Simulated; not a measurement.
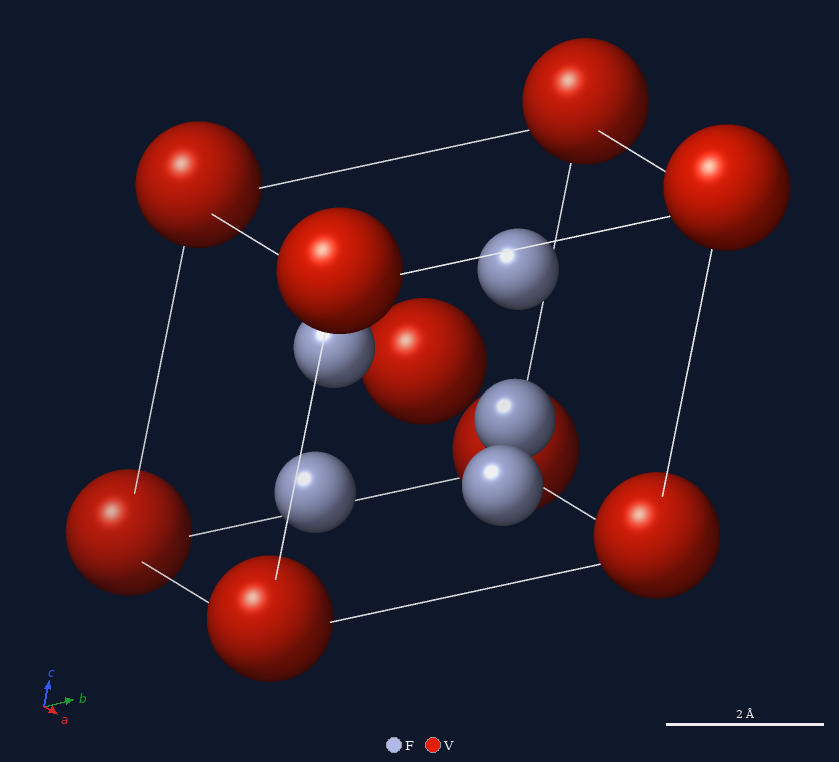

An orthographic spheres-only view of the structure, slightly off an axis. One cell (the run's own, in a reduced setting) is framed, with atoms on its boundary repeated. Some atoms of the next cells are drawn as well.

```yaml
crystal:
  lattice:
    - [-2.38532, 1.71706, 4.24611]
    - [0.00582, -2.96077, 4.24459]
    - [3.36470, 1.76338, 4.28533]
  atoms:
    - { symbol: F, position: [0.14675, 0.42874, 0.71000] }
    - { symbol: F, position: [0.77074, 0.13106, 0.74298] }
    - { symbol: F, position: [0.40332, 0.74264, 0.73041] }
    - { symbol: F, position: [0.90484, 0.60282, 0.26689] }
    - { symbol: F, position: [0.28252, 0.86718, 0.23880] }
    - { symbol: F, position: [0.61988, 0.22244, 0.26714] }
    - { symbol: V, position: [0.95667, 0.02488, 0.03468] }
    - { symbol: V, position: [0.46676, 0.50929, 0.53729] }
```

Calculation details: DFT, PAW plane waves, PBE+U; a cutoff energy of 420 eV, k-points about 0.37 Å⁻¹ apart, Fermi-Dirac smearing of 0.1 eV, U_eff = 3.57 eV on V d, around-mean-field double counting, collinear spins.

How are the electrons shared out in a Bader analysis?

V +2.06 e; F -0.72 to -0.63 e.

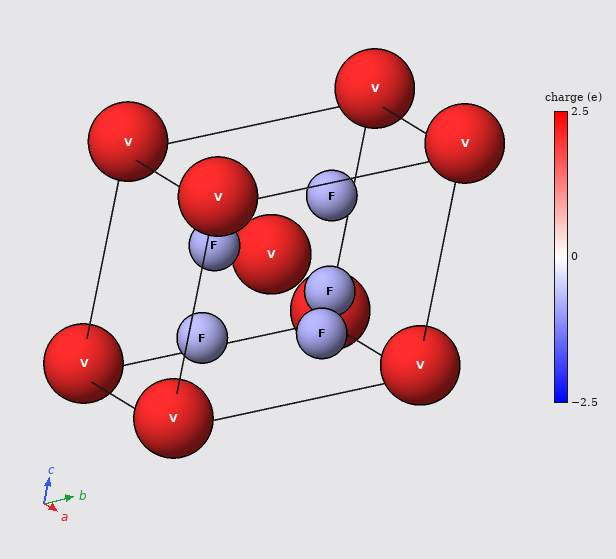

The atoms coloured by those charges.

The model is a generated cell, made by substituting some atoms of a known structure, with the atoms shaken; its atoms and cell weren't optimised. The program was used for an electronic-structure calculation on it.

At this level of theory the cell isn't at rest (force components up to 6.2 eV/Å), so its distances can differ from those at equilibrium, the more so the softer the solid.

Time and hardware: the run behind this (8 atoms in its input) took 1.7 min of wall time on one thread (processor not recorded). The program was a development build.
